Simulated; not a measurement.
System: TiPbO₃, space group Pm-3m (No. 221) (cell built by us, not taken from a database).

Input of the run:
```
crystal:
  lattice:
    - [3.9193466057, 0.0, 0.0]
    - [0.0, 3.9193466057, 0.0]
    - [0.0, 0.0, 3.9193466057]
  atoms:
    - { symbol: Pb, position: [0.0, 0.0, 0.0] }
    - { symbol: Ti, position: [0.5, 0.5, 0.5] }
    - { symbol: O, position: [0.5, 0.5, 0.0] }
    - { symbol: O, position: [0.5, 0.0, 0.5] }
    - { symbol: O, position: [0.0, 0.5, 0.5] }
kpoints:
  mp_grid: { grid: [6, 6, 6] }
hamiltonian:
  xc: pbesol
scf:
  occupations: { method: fixed }
phonons:
  method: dfpt
  dielectric: true
  qpoints: [[0, 0, 0]]
  rigid_motions: translations
```

Launched with:
```bash
dft run input.yaml --threads 4 --pin off --max-ram 7372MiB --backend cpu --events-out ev --progress --plain --runs-dir out
```

Calculation: perturbation theory at the zone centre of a relaxed insulator, optical modes (intensities summed over a level), dielectric tensors and Born charges, a negative frequency is imaginary, spin-unpolarised plane waves. Level: PBEsol, no spin-orbit coupling.

| setting | value |
| --- | --- |
| periodic directions | 3 |
| potentials | PAW |
| wave cutoff | 420 eV |
| k mesh | 6×6×6 |

Predict the infrared spectrum of the zone-centre phonons.

Three modes are imaginary, the softest at 157.9i cm⁻¹, so the structure is dynamically unstable. The strongest infrared line is at 484.2 cm⁻¹, followed by 104.2 (34 % of it).

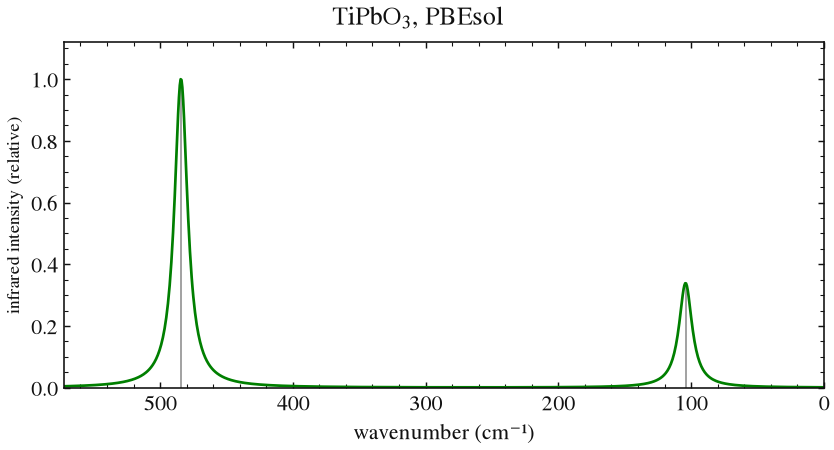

Lines are broadened by Lorentzians of 12 cm⁻¹ full width; the spectrum is scaled to its strongest line. These are zero-field (TO) frequencies; inactive modes don't show. Modes with imaginary frequency are left out of the spectrum.

Caveats: response not fully shown to be converged on the k mesh.

Run time: the PBEsol phonon run behind this needed 37 s (wall time) on 4 threads of Arm Neoverse V1, with a peak memory of 0.85 GiB. The host was shared, so the time is rough. The program was a development build.
